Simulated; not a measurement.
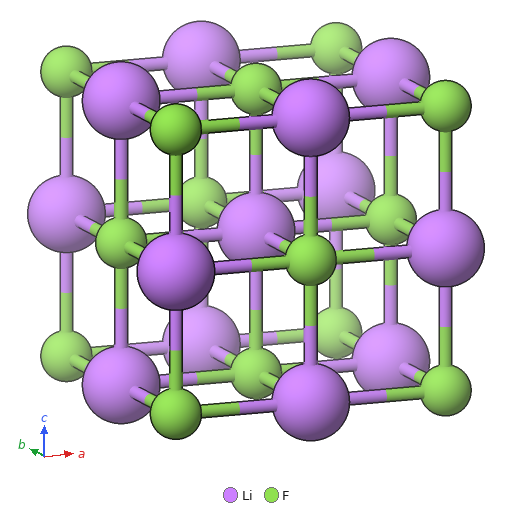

System: LiF, space group Fm-3m (No. 225) (cell built by us, not taken from a database). The picture shows the conventional cell.

The given structure:
```yaml
crystal:
  lattice:
    - [0.00000, 2.03422, 2.03422]
    - [2.03422, 0.00000, 2.03422]
    - [2.03422, 2.03422, 0.00000]
  atoms:
    - { symbol: Li, position: [0.50000, 0.50000, 0.50000] }
    - { symbol: F, position: [0.00000, 0.00000, 0.00000] }
```

Method: third-order Birch-Murnaghan fit to density functional energies at scaled volumes of the given relaxed cell, shape and atoms relaxed at each volume (as far as symmetry leaves them free); energies count from the fitted minimum; plane waves with PAW datasets, Γ-centred k mesh. Level: PBE, no spin polarisation.

wave cutoff 420 eV; k mesh 10×10×10; occupations Gaussian; smearing width 0.02 eV.

Describe the result: the energy above the minimum, pressure and gap on the k mesh against volume. The volume takes the values 7.408, 7.660, 7.913, 8.165, 8.418, 8.670, 8.923, 9.259 Å³/atom.

A third-order Birch–Murnaghan fit gives V0 = 8.41 Å³/atom, B0 = 67.2 GPa and B′ = 4.2. The energy above the minimum is 31.5 meV/atom at volume 7.408 Å³/atom and 15.1 meV/atom at 9.259 Å³/atom; the lowest computed point is at volume 8.418 Å³/atom (0.0 meV/atom). The pressure falls from 11.17 GPa at volume 7.408 Å³/atom to −5.27 GPa at 9.259 Å³/atom, and changes sign near 8.42 Å³/atom. The gap on the k mesh stays open and runs from 10.013 eV at volume 7.408 Å³/atom to 8.059 eV at 9.259 Å³/atom.

```
volume (Å³/atom)  energy above the minimum (meV/atom)  pressure (GPa)  gap on the k mesh (eV)
           7.408                                 31.5           11.17                  10.013
           7.660                                 16.7            7.68                   9.684
           7.913                                  7.0            4.70                   9.378
           8.165                                  1.6            2.16                   9.093
           8.418                                  0.0           -0.02                   8.828
           8.670                                  1.6           -1.89                   8.579
           8.923                                  5.8           -3.49                   8.347
           9.259                                 15.1           -5.27                   8.059
```

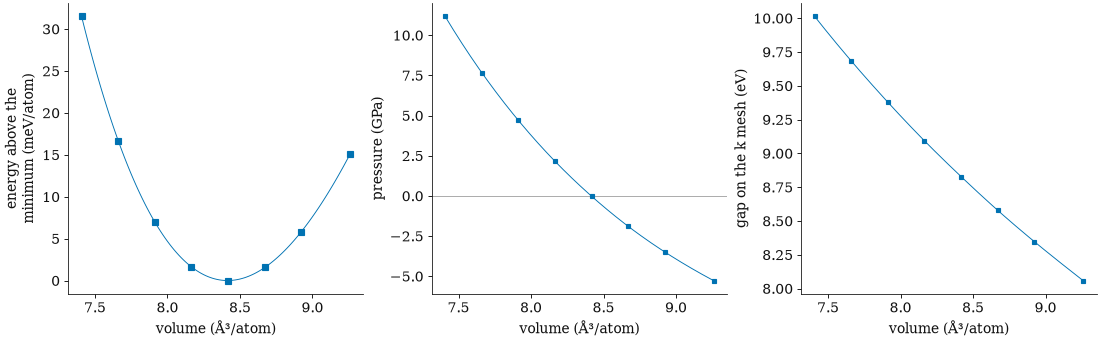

Wall times with 2 atoms in the input, where recorded: PBE single point (7 runs), 0.66 to 0.85 s each; PBE cell relaxation, 2.7 s. They ran on one thread of Arm Neoverse V1. Launch command: `dft run input.yaml --threads 1 --pin off --max-ram 2560MiB --backend cpu --events-out ev --progress --plain --runs-dir out`. Each time covers all that its run computed. The hosts were shared, and the program was a development build.
